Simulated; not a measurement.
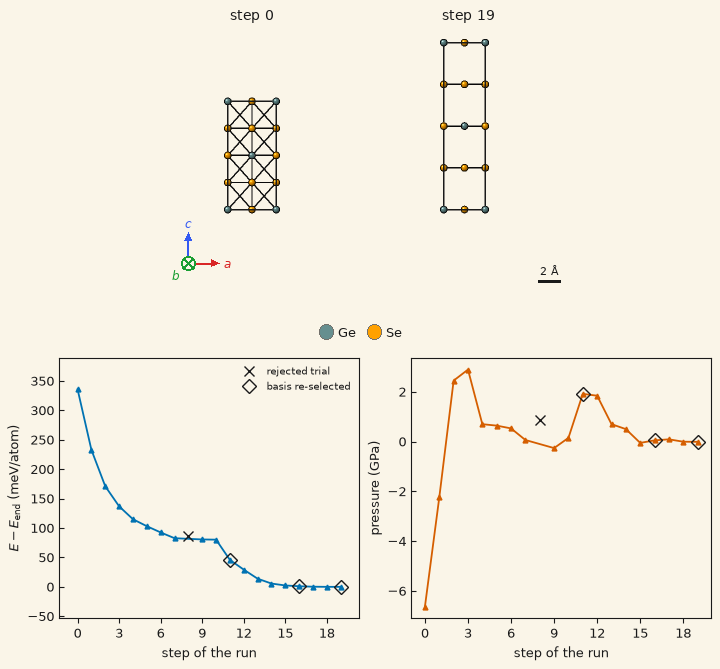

First and last geometry of a relaxation of crystalline GeSe₃ (built on the TiAl3 (D0_22)_139 type) (coarse preliminary run), with the history of the run. Style: ball-and-stick. Shown: the conventional cell (2 times the calculation's cell), along the b axis. Lengths and directions refer to the drawn axes.

Case: TiAl3 (D0_22) type (I4/mmm, No. 139).

All numbers below come from an electronic-structure code, DFT PBE, scalar-relativistic, plane waves, PAW. (plane-wave cutoff 420 eV; k-point mesh 6 × 6 × 6; occupations gaussian; smearing width 0.1 eV; no spin polarisation; cell and atoms relaxed; force threshold 0.04 eV/Å; at most 70 steps)

**What do the curves and the structures tell?**

It converged. Over 15 accepted moves (19 points after the start) the energy falls by 336 meV per atom. All forces vanish by symmetry, so only the cell relaxes. Pressure: −6.63 GPa at the start and −0.01 GPa at the end. The line search rejected the trial step at point 8 of the run, counted from 0. At 3 points the geometry stayed and the basis and grid were re-selected for the new cell (energy shift of 34.5 meV per atom at most each time). The atoms keep their places relative to the cell (all moves are under 0.005 Å). The drawn cell changes as follows: a = b 4.421 → 3.787 Å (−14.4 %), c 9.876 → 15.234 Å (+54.3 %); the volume changes by +13.1 %. Among the contacts that change: Se–Se 3.314 → 4.253 Å, Ge–Se 3.314 → 4.253 Å, Se–Se 3.126 → 2.677 Å, Ge–Se 3.126 → 2.677 Å. The space group stays I4/mmm (No. 139). The run took 2.9 min on 1 thread of Arm Neoverse V1 (shared host), peak memory 0.53 GiB.

| step | E − E(0), meV/atom | pressure, GPa | volume, Å³/atom | note |
| --- | --- | --- | --- | --- |
| 0 | 0.00 | -6.63 | 24.131 |  |
| 1 | -103.02 | -2.24 | 21.782 |  |
| 2 | -164.83 | 2.45 | 20.444 |  |
| 3 | -198.88 | 2.89 | 20.620 |  |
| 4 | -220.79 | 0.70 | 21.582 |  |
| 5 | -232.63 | 0.64 | 22.053 |  |
| 6 | -243.24 | 0.53 | 22.547 |  |
| 7 | -253.04 | 0.06 | 23.026 |  |
| 8 | -250.03 | 0.88 | 23.118 | rejected |
| 9 | -255.15 | -0.26 | 23.227 |  |
| 10 | -255.52 | 0.15 | 23.164 |  |
| 11 | -289.98 | 1.92 | 23.164 | same geometry, new basis |
| 12 | -306.47 | 1.84 | 23.688 |  |
| 13 | -321.85 | 0.70 | 24.736 |  |
| 14 | -330.12 | 0.50 | 25.552 |  |
| 15 | -333.38 | -0.05 | 26.533 |  |
| 16 | -334.69 | 0.05 | 26.533 | same geometry, new basis |
| 17 | -335.49 | 0.09 | 26.924 |  |
| 18 | -335.71 | 0.00 | 27.303 |  |
| 19 | -335.76 | -0.01 | 27.303 | same geometry, new basis |
